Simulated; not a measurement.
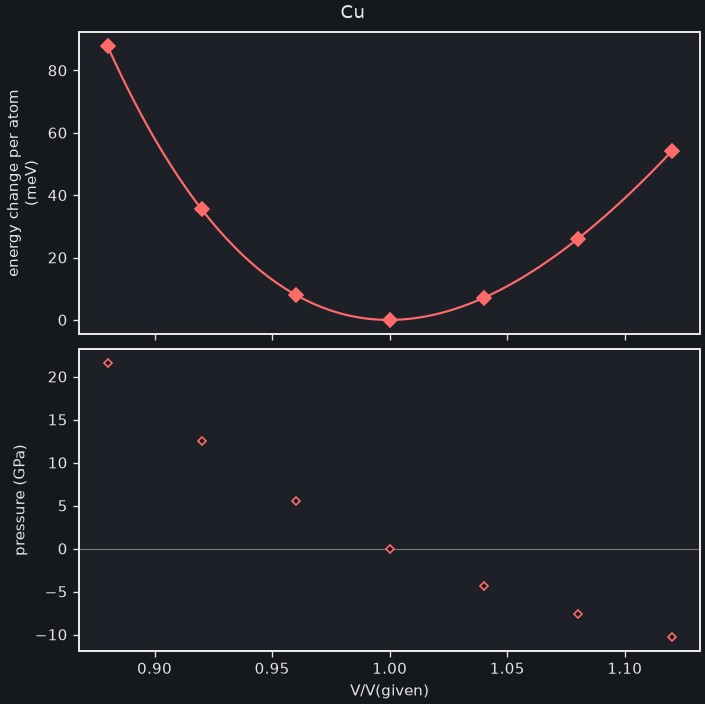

The plot gives the computed energy change per atom and pressure against V/V(given) for Cu, space group Im-3m (No. 229).

Cell as given: a = 2.529 Å, b = 2.529 Å, c = 2.529 Å, α = 109.47°, β = 109.47°, γ = 109.47°; 1 atom.

Method: plane-wave DFT, scalar-relativistic PAW made under PBE with cores redone for the functional, no dispersion; the given relaxed cell is scaled uniformly, energy at zero smearing counts from the unscaled cell, pressure at the given Fermi-Dirac smearing is positive in compression. Level: RPBE, no spin polarisation.

- wave cutoff: 420 eV
- smearing width: 0.1 eV
- k mesh: 17×17×17

V(given) is 12.44 Å³/atom.

Question: What equilibrium volume and bulk modulus follow from the curve?

Answer: A third-order Birch–Murnaghan fit gives V0 = 12.44 Å³/atom, B0 = 121 GPa and B′ = 5.2.

Question: What does the pressure do across the range?

Answer: It falls from 21.57 GPa at V/V(given) 0.88 to −10.28 GPa at 1.12, and changes sign near 1.00.

Run times: 7 timed runs behind this (RPBE equation of state) took 1.1 to 1.2 s of wall time each (median 1.1 s), on 2 threads (processor not recorded). The program was a development build.
